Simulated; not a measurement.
**Run report: TiO₂, single-point calculation**

- system: TiO₂ (P1, 6 atoms in the cell)
- method: DFT with r2SCAN, PAW plane waves, spin-polarised

The structure is a deliberately distorted cell. Figures and captions count atoms from 1; the log counts them from 0 in places.

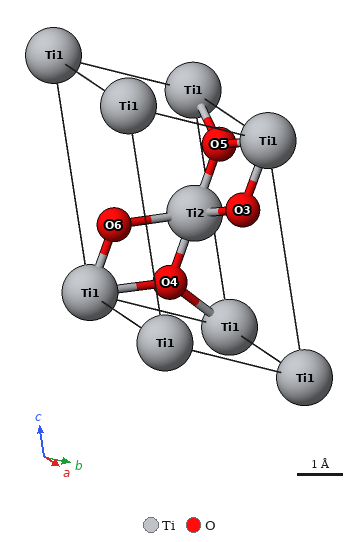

Fig. 1: The structure (ball-and-stick view of the reduced cell, seen slightly off an axis; atoms are numbered from 1 in the order of the input).

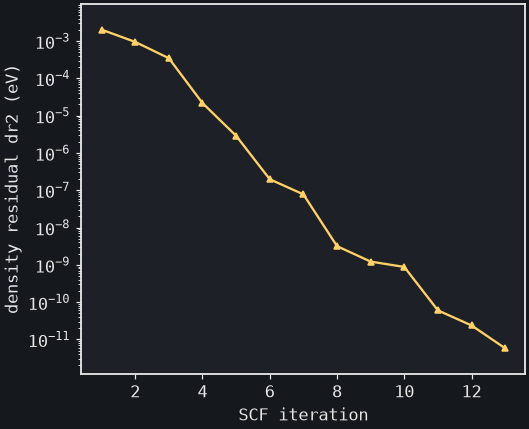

Fig. 2: Convergence of the self-consistent field: density residual dr2 against the SCF iteration. The residual falls at every step.

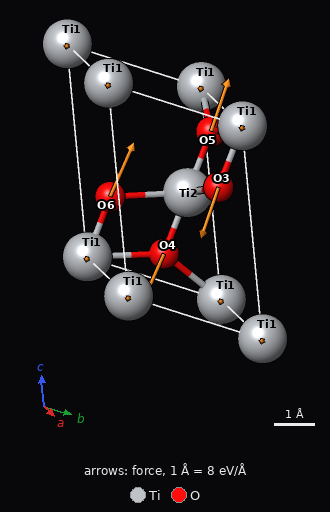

Fig. 3: Forces on the atoms as orange arrows (ball-and-stick view of the reduced cell, seen slightly off an axis; atoms are numbered from 1 in the order of the input); the smallest are left out. The largest act on O6 (12.34 eV/Å); O5 (11.62 eV/Å); O4 (11.49 eV/Å); O3 (11.26 eV/Å). The geometry is not a stationary point of this energy.

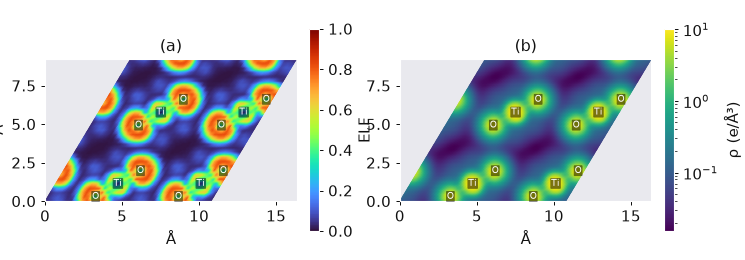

Fig. 4: (a) electron localisation function; (b) valence pseudo-density on the plane of lattice vectors 1 and 2 of the input at fractional height 0.499 along vector 3, 2 × 2 cells, interpolated from points about 0.3 Å apart. The plane passes within 0.2 Å of Ti and O sites. The density in this plane falls to 0.015 e/Å³ at its lowest. The fields are smooth PAW fields, not the true ones close to the nuclei.

These pictures come from the run below.

Input file
```yaml
crystal:
  lattice:
    - [-1.88905557, 1.8478445, 4.68664814]
    - [1.87174272, -1.89695784, 4.69928808]
    - [1.8867691, 1.89467137, -4.70616953]
  atoms:
    - { symbol: Ti, position: [0.9953533, 0.00198246, 7.173e-05], spin: 1.0 }
    - { symbol: Ti, position: [0.74924523, 0.24994161, 0.49887937], spin: 1.0 }
    - { symbol: O, position: [0.16951726, 0.18318798, 0.99811438], spin: 0.0 }
    - { symbol: O, position: [0.92912921, 0.42875802, 0.50353046], spin: 0.0 }
    - { symbol: O, position: [0.57475436, 0.06753289, 0.49635608], spin: 0.0 }
    - { symbol: O, position: [0.83017053, 0.81798667, 0.00036828], spin: 0.0 }
kpoints:
  mp_grid: { grid: [5, 5, 7], shift: [0.0, 0.5, 0.0] }
magnetization:
  spin_polarized: true
scf:
  occupations: { method: fermi_dirac }
  lower_state_search: "off"
  max_iter: 200
hamiltonian:
  pseudopotentials: { kind: paw }
  xc: r2scan
basis:
  ecutwfc: 500
  fft_grid_basis: typed
output:
  forces: true
  stress: true
  eigenvalues: true
  populations: true
  elf: true
  write_potential: true
  volumetric_format: npy
  dos:
    e_range: [-12, 8]
    de: 0.05
    projected: { site_lists: { O: [O], Ti: [Ti] } }
checkpoint:
  read: saved_state
```

Command:
```bash
dft run input.yaml --threads 1 --pin off --max-ram 2560MiB --backend cpu --events-out ev --progress --plain --runs-dir out
```

The program's output
```
Engine: dft, x86_64-unknown-linux-gnu
Pseudopotentials: kind: paw
Pseudopotential: Ti, paw, valence charge 12, recommended cutoff 500 eV (meta_gga), Ti.paw
Pseudopotential: O, paw, valence charge 6, recommended cutoff 500 eV (meta_gga), O.paw
Functional definition: r2SCAN
  parameter k0 = 0.174
  parameter k1 = 0.065
  parameter a1 = 4.9479
  exchange = r2scan_x(k0 = k0, k1 = k1, a1 = a1)
  correlation = r2scan_c
Crystal: 6 atoms, lattice volume = 66.011 Å³
Basis set: ecut = 500 eV, 1673 PW (Γ), exchange–correlation on 160×160×160 points (64 copies of the dense FFT grid, shifted against one another)
Bands: 31, of which v1, the nominal top of the filled ones, is band 24 counted from 1 (23 counted from 0)
Symmetry: 1 space group operations
Space group: P1 (ITA 1), of the structure as read, at distance tolerance 4.0e-5 Å
Magnetic group: BNS 1.1 (UNI 1), of the structure as read, at distance tolerance 4.0e-5 Å
k-points: 88 of 175 (time reversal used)
Non-local potential: Ti, projectors of the file, l = 0: 3, l = 1: 2, l = 2: 3, l = 3: 1
Non-local potential: O, projectors of the file, l = 0: 2, l = 1: 2, l = 2: 1
PAW form: soft (Blöchl's): semilocal exchange-correlation on the pseudo side does not see the compensation charge
PAW frozen core: Ti, regenerated for the run's functional (the file was generated under x = pbe(κ = 0.804, μ = 0.2195149727645171), c = pbe(β = 0.06672455060314922))
PAW frozen core: O, regenerated for the run's functional (the file was generated under x = pbe(κ = 0.804, μ = 0.2195149727645171), c = pbe(β = 0.06672455060314922))
PAW one-centre angular grid: Ti, 590 points (default); XC on 160 Gauss nodes
PAW one-centre angular grid: O, 302 points (default); XC on 160 Gauss nodes
Initial density: read from a saved state, or passed on in memory by an earlier SCF of this step, an earlier step, the calling program or the single point that the run made first
Starting moments: Σ|m| = 2 μB on 2 of 6 sites; this step starts from the density that it was given
Initial wavefunctions: pseudopotential atomic-orbital guess
Functional: x = r2scan, c = r2scan; τ floored in thin density (d = 2e-4 eV/Å³)
iter 1 solved again at ethr=4.21e-6 eV; its pass at ethr=3.10e-3 eV (dr2=2.02e-3 eV) is discarded
SCF iter   1: F=-7286.934955 eV  HF=-7286.812044 eV  |F-HF|=1.23e-1  |Δ(HF+E_count)|=         —  Δρ=3.62e-3 (↑2.92e-3 ↓3.62e-3)  dr2=2.02e-3  dr2_τ=2.30e-3  dr2_m=2.74e-4  M=0.000 μB ∫|m|=0.008 μB  β_m=0.30  ethr=4.21e-6  ⟨swp⟩=2.0  Hψ=30902  notcnv=0
preconditioner: auto → none  [insulator: Δε(μ)=2.233 eV  Ē_g=11.551 eV  σ=0.100 eV  W_gap=1.00  n_scr=14 (ndim 8)  ℏωp=25.9 eV  f_vac=0.137  D(μ)=0.00/eV (n_scr^D=0)  ε∞_Penn≈6.0]
SCF iter   2: F=-7286.938954 eV  HF=-7286.927740 eV  |F-HF|=1.12e-2  |Δ(HF+E_count)|=   1.16e-1  Δρ=2.59e-3 (↑2.07e-3 ↓2.59e-3)  dr2=9.46e-4  dr2_τ=6.71e-4  dr2_m=1.48e-4  M=-0.000 μB ∫|m|=0.003 μB  β_m=0.30  ethr=4.20e-6  ⟨swp⟩=2.1  Hψ=11078  notcnv=0  κ⁻¹=1.0e0(r=1)
SCF iter   3: F=-7286.939359 eV  HF=-7286.935944 eV  |F-HF|=3.41e-3  |Δ(HF+E_count)|=   8.20e-3  Δρ=1.63e-3 (↑1.26e-3 ↓1.63e-3)  dr2=3.46e-4  dr2_τ=2.64e-4  dr2_m=7.48e-5  M=-0.000 μB ∫|m|=0.002 μB  β_m=0.30  ethr=1.97e-6  ⟨swp⟩=2.1  Hψ=8638  notcnv=0  κ⁻¹=3.7e-1(r=2)
SCF iter   4: F=-7286.939588 eV  HF=-7286.939133 eV  |F-HF|=4.55e-4  |Δ(HF+E_count)|=   3.19e-3  Δρ=4.68e-4 (↑2.61e-4 ↓4.68e-4)  dr2=2.17e-5  dr2_τ=1.95e-5  dr2_m=3.76e-5  M=-0.000 μB ∫|m|=0.001 μB  β_m=0.30  ethr=7.22e-7  ⟨swp⟩=2.0  Hψ=10094  notcnv=0  κ⁻¹=6.5e-2(r=3)
SCF iter   5: F=-7286.939614 eV  HF=-7286.939416 eV  |F-HF|=1.98e-4  |Δ(HF+E_count)|=   2.83e-4  Δρ=2.07e-4 (↑1.66e-4 ↓2.07e-4)  dr2=2.88e-6  dr2_τ=4.72e-6  dr2_m=1.90e-5  M=-0.000 μB ∫|m|=0.001 μB  β_m=0.30  ethr=4.52e-8  ⟨swp⟩=2.0  Hψ=9044  notcnv=0  κ⁻¹=1.9e-3(r=4)
SCF iter   6: F=-7286.939620 eV  HF=-7286.939522 eV  |F-HF|=9.78e-5  |Δ(HF+E_count)|=   1.06e-4  Δρ=1.31e-4 (↑1.24e-4 ↓1.31e-4)  dr2=1.97e-7  dr2_τ=2.22e-6  dr2_m=9.61e-6  M=-0.000 μB ∫|m|=0.001 μB  β_m=0.30  ethr=6.01e-9  ⟨swp⟩=2.0  Hψ=9504  notcnv=0  κ⁻¹=2.3e-4(r=5)
SCF iter   7: F=-7286.939623 eV  HF=-7286.939573 eV  |F-HF|=4.96e-5  |Δ(HF+E_count)|=   5.09e-5  Δρ=9.24e-5 (↑8.90e-5 ↓9.24e-5)  dr2=7.75e-8  dr2_τ=1.11e-6  dr2_m=4.88e-6  M=-0.000 μB ∫|m|=0.001 μB  β_m=0.30  ethr=2.08e-10  ⟨swp⟩=10.0  Hψ=36253  notcnv=0  κ⁻¹=4.7e-5(r=6)
SCF iter   8: F=-7286.939624 eV  HF=-7286.939599 eV  |F-HF|=2.52e-5  |Δ(HF+E_count)|=   2.58e-5  Δρ=6.42e-5 (↑6.39e-5 ↓6.42e-5)  dr2=3.17e-9  dr2_τ=5.54e-7  dr2_m=2.48e-6  M=-0.000 μB ∫|m|=0.000 μB  β_m=0.30  ethr=1.61e-10  ⟨swp⟩=9.4  Hψ=34949  notcnv=0
Mixer restart at iter 8: flushing history
spin-set hold released at iteration 8 (site moments contracting): the magnetisation degrees of freedom join the quasi-Newton model from the next iteration; the mixer history was flushed
SCF iter   9: F=-7286.939625 eV  HF=-7286.939612 eV  |F-HF|=1.28e-5  |Δ(HF+E_count)|=   1.30e-5  Δρ=4.58e-5 (↑4.55e-5 ↓4.58e-5)  dr2=1.22e-9  dr2_τ=2.80e-7  dr2_m=1.26e-6  M=-0.000 μB ∫|m|=0.000 μB  β_m=0.30  ethr=6.60e-12  ⟨swp⟩=9.0  Hψ=33227  notcnv=0  κ⁻¹=1.0e0(r=1)
iter 10 did not close the SCF: its close was put off for a magnetic moment that had not settled (scf_convergence_deferred on its scf_iter line)
SCF iter  10: F=-7286.939626 eV  HF=-7286.939626 eV  |F-HF|=6.53e-9  |Δ(HF+E_count)|=   1.36e-5  Δρ=2.98e-6 (↑2.75e-6 ↓2.98e-6)  dr2=8.78e-10  dr2_τ=3.33e-10  dr2_m=4.84e-9  M=-0.000 μB ∫|m|=0.000 μB  β_m=0.30  ethr=2.54e-12  ⟨swp⟩=10.0  Hψ=36538  notcnv=0  κ⁻¹=1.2e-3(r=2)
iter 11 did not close the SCF: its close was put off for a magnetic moment that had not settled (scf_convergence_deferred on its scf_iter line)
SCF iter  11: F=-7286.939626 eV  HF=-7286.939626 eV  |F-HF|=3.70e-9  |Δ(HF+E_count)|=   4.20e-9  Δρ=2.19e-6 (↑2.17e-6 ↓2.19e-6)  dr2=6.01e-11  dr2_τ=1.61e-10  dr2_m=2.86e-9  M=-0.000 μB ∫|m|=0.000 μB  β_m=0.30  ethr=1.83e-12  ⟨swp⟩=5.0  Hψ=27159  notcnv=0  κ⁻¹=2.4e-4(r=3)
iter 12 did not close the SCF: its close was put off for a magnetic moment that had not settled (scf_convergence_deferred on its scf_iter line)
SCF iter  12: F=-7286.939626 eV  HF=-7286.939626 eV  |F-HF|=8.91e-11  |Δ(HF+E_count)|=   4.57e-9  Δρ=4.94e-7 (↑4.94e-7 ↓4.12e-7)  dr2=2.37e-11  dr2_τ=4.89e-12  dr2_m=1.19e-10  M=-0.000 μB ∫|m|=0.000 μB  β_m=0.30  ethr=1.00e-12  ⟨swp⟩=5.0  Hψ=28548  notcnv=0  κ⁻¹=4.0e-5(r=4)
SCF iter  13: F=-7286.939626 eV  HF=-7286.939626 eV  |F-HF|=8.19e-12  |Δ(HF+E_count)|=  1.34e-10  Δρ=2.70e-7 (↑2.52e-7 ↓2.70e-7)  dr2=5.79e-12  dr2_τ=2.04e-12  dr2_m=3.92e-11  M=-0.000 μB ∫|m|=0.000 μB  ethr=1.00e-12  ⟨swp⟩=4.2  Hψ=24291  notcnv=0
WARN: the starting moments were not kept: the SCF closed with an absolute magnetisation of 7.7e-6 μB, where they sum to 2 μB in size (2 sites). That is at most 0.1 of that sum. Measured as dr2_m measures the in/out step, that magnetisation stands 1.3e-11 eV from none, at or under the dr2_threshold of 1.0e-7 eV: it is no larger than a step whose dr2_m would equal this threshold. The system may hold no moment; this SCF shows only that its start led to no more than that. This SCF took its magnetisation from a saved state (the deck's checkpoint.read, a session's seed or a resume), or from the single point or search that the run made first, and not from the starting moments. Where the run's atoms have moved since that state, how it is taken is a key of its own (checkpoint.density_extrapolation: follow_atoms, where typed, takes the whole of its magnetisation to them with its atoms, but for some exceptions; the density_extrapolation keyword of a session's seed is the same key). To be rid of a resumed run's state, run its deck in a fresh run directory. To be rid of the state of a single point that the run made first, give starting moments in the input or, where a deck that gives them still makes one, type scf.lower_state_search: off. To try another start, run it without that state.
SCF 1 converged in 13 iterations: F = -7286.939626 eV  dr2 = 5.79e-12
  greatest PAW one-centre occupation: 1.002 electrons in one spin orbital (limit 2), on the Ti atom at site 0 (counted from 0), in its partial waves of l = 1
this state was not tested for a lower state beside it, because the mixer in use, unlike msr1, does not test its closes by its own steps (another_mixer; see scf.mixing.algorithm and scf.lower_state_search)
SCF converged after 13 iterations
Magnetization: -0.0000 μB (24.0000 up, 24.0000 down)
Absolute magnetization: 0.0000 μB (∫|ρ↑−ρ↓|, with the PAW one-centre terms)
Spin contamination: 0.0000 ħ² per cell (⟨S²⟩ above its minimum at these occupations)
Per-site moments (μB) at R_I (Å): [(7.808700091754864e-7, 0.6769562994809657), (8.051608045546876e-7, 0.6853601581037635), (-5.258649943113645e-7, 0.691845798218757), (-7.062430175151701e-7, 0.6853601581037635), (-1.0115982884506024e-6, 0.6861039081275554), (-1.4362377204247167e-6, 0.6769562994809657)]
Free energy (F): -7286.939626 eV
Harris-Foulkes:  -7286.939626 eV  (|F-HF|=8.19e-12)
Internal energy: -7286.939622 eV  (E = F + TS)
E sigma→0 (E₀):  -7286.939624 eV
Entropy (-TS):   -0.000004 eV (-0.001 meV/atom)
Fermi energy:    9.544487 eV
--- Per-component energies (eV) ---
  E_band       = -476.341360
  E_kinetic    = 1283.624423
  E_local      = -3916.967139  (includes V_loc(G=0)·N_el)
  E_nonlocal   = 197.299354
  E_hartree    = 1560.793072
  E_xc         = -487.918916
  E_vxc        = -701.182781  (∫ρ·V_xc dr)
  E_paw        = -2754.114182  (= ΣΔE_a)
  E_vpaw       = -506.958395  (= ΣTr[D̂ρ^β])
  E_aug_tail   = 0.004402  (compensation charges beyond the density's cutoff)
  E_vtau       = 46.252619  (kinetic-family band-sum trace: ∫τ·v_τ [+ j·A + Jᵃ·Aᵃ] dr)
  E_ewald      = -3169.025960
  E_core_change = -0.634678  (= ΣΔE_core)
  E_smearing   = -0.000004  (= −TS)
  E_closure    = 0.000000  (closes the sum)
  Σ components = -7286.939626   (vs F -7286.939626, Δ=0.00e0)
--- Forces (eV/Å), atoms counted from 1 ---
  atom   1  Ti     0.17792446    -0.05152905     1.26440468
  atom   2  Ti    -0.02312616    -0.22505476    -0.04513895
  atom   3  O      0.07487173     1.02324001    11.20962157
  atom   4  O     -0.50630295    -0.10628410    11.47925998
  atom   5  O     -0.19291333    -0.85692046   -11.58277905
  atom   6  O      0.46955032     0.21655060   -12.32536836
  max |Σ_I F_I| component: 4.07e-6 eV/Å
--- Stress (GPa, compression-positive) ---
       17.621576       0.121720       0.914910
        0.121720      16.660157       0.226644
        0.914910       0.226640     139.819064
  P = ⅓ Tr σ = 58.0336 GPa (580.336 kbar)
--- Band table (eV; the first three rows and the last of 176) ---
  k-point 0 ↑: bands = ["-50.4167", "-50.3221", "-26.7364", "-26.0327", "-25.5717", "-25.5530", "-25.4566", "-25.4394", "-11.9529", "-10.1049", "-9.7121", "-8.8536", "1.6810", "1.7572", "2.1271", "4.0478", "4.2231", "4.2717", "5.1905", "6.6803", "6.8529", "7.1156", "7.8632", "8.2560", "10.6475", "11.4255", "12.9467", "13.2064", "13.3402", "13.5697", "13.9640"]
  k-point 1 ↑: bands = ["-50.4077", "-50.3284", "-26.6934", "-26.1247", "-25.5778", "-25.5395", "-25.4937", "-25.4482", "-11.6975", "-10.1189", "-9.6053", "-8.8787", "1.7843", "1.9700", "2.3155", "3.8951", "4.1842", "4.3809", "5.6812", "5.8162", "6.5618", "6.7348", "7.3335", "7.6812", "11.2606", "11.4288", "12.4854", "12.8706", "13.1832", "13.5246", "14.1526"]
  k-point 2 ↑: bands = ["-50.3912", "-50.3409", "-26.6032", "-26.2724", "-25.5965", "-25.5455", "-25.5164", "-25.4685", "-11.2359", "-10.2498", "-9.4056", "-8.9512", "2.1119", "2.5873", "2.6878", "3.7523", "4.2064", "4.4614", "4.6579", "5.2227", "6.2134", "6.4263", "6.4619", "7.4511", "11.3753", "11.7208", "12.0966", "12.7636", "13.2190", "13.3192", "14.5286"]
  k-point 87 ↓: bands = ["-50.3992", "-50.3352", "-26.6465", "-26.1914", "-25.5949", "-25.5405", "-25.4991", "-25.4584", "-11.4871", "-10.1823", "-9.5312", "-8.9192", "1.8466", "2.0996", "2.5580", "3.8475", "3.9328", "4.5675", "5.4410", "6.1057", "6.4572", "6.5447", "6.6745", "7.4156", "11.3889", "11.4684", "12.3594", "12.8298", "13.0428", "13.2941", "14.3031"]
--- Löwdin populations: 6 sites ---
  site symbol       q [e]    m [muB]
     0     Ti     10.6200     0.0000
     1     Ti     10.6179     0.0000
     2      O      6.6588    -0.0000
     3      O      6.6508    -0.0000
     4      O      6.6472    -0.0000
     5      O      6.6349    -0.0000
  spilling = 0.003549 (of n_electrons = 48.000000)
```

Results in brief

| quantity | value |
| --- | --- |
| outcome | converged |
| space group (tolerance 0.01 Å) | P1 (1) |
| electrons treated | 48 |
| free energy | −7286.9396 eV |
| Fermi energy | 9.544 eV |
| net moment of the cell | 0.00 μB |
| integrated absolute moment | 0.00 μB |
| pressure | 58.03 GPa |
| largest force (length of the vector) | 12.336 eV/Å |
| hardware | 1 thread of Intel Xeon (Granite Rapids), 64 GiB of memory available, shared host |
| wall time | 1.8 min |
| peak memory | 0.9 GiB |

Remarks

The program warns: starting moments were lost or changed; no lower state was ruled out.
